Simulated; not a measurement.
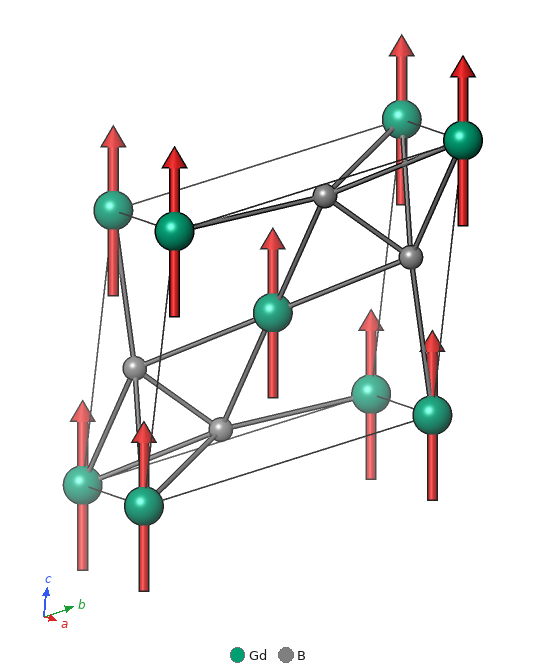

Crystal structure, ball-and-stick style, seen slightly off an axis. The wireframe shows the cell (the run's own, in a reduced setting). Arrows are the site magnetic moments above 0.25 μB (those induced on non-metal atoms are left out); longer means larger, and red and blue are up and down (without spin-orbit coupling the axis itself is arbitrary).

This is the state reached for GdB₂. Theory: DFT r2SCAN, scalar-relativistic, plane waves, PAW. Numerical settings: wavefunction cutoff 500 eV, k-points about 0.18 Å⁻¹ apart, Gaussian smearing of 0.05 eV, collinear spins.

### Classify the order and state the moments.

Ferromagnetic (within this cell). Site moments: 2 Gd +7.1 μB. The net spin moment of the whole cell is 14.8 μB, including what lies between the atoms and on sites without an arrow.

The cell started as a structure type known for this compound. Earlier steps of the study may have refined or changed the cell and positions. It was run through an electronic-structure code as a DFT input.

Timing: the r2SCAN single point behind this (6 atoms in its input) took 3 min on 2 threads of Intel Xeon Platinum 8175M (Skylake/Cascade Lake), with a peak memory of 1.7 GiB. The host was shared, so the time is rough. The program was a development build.
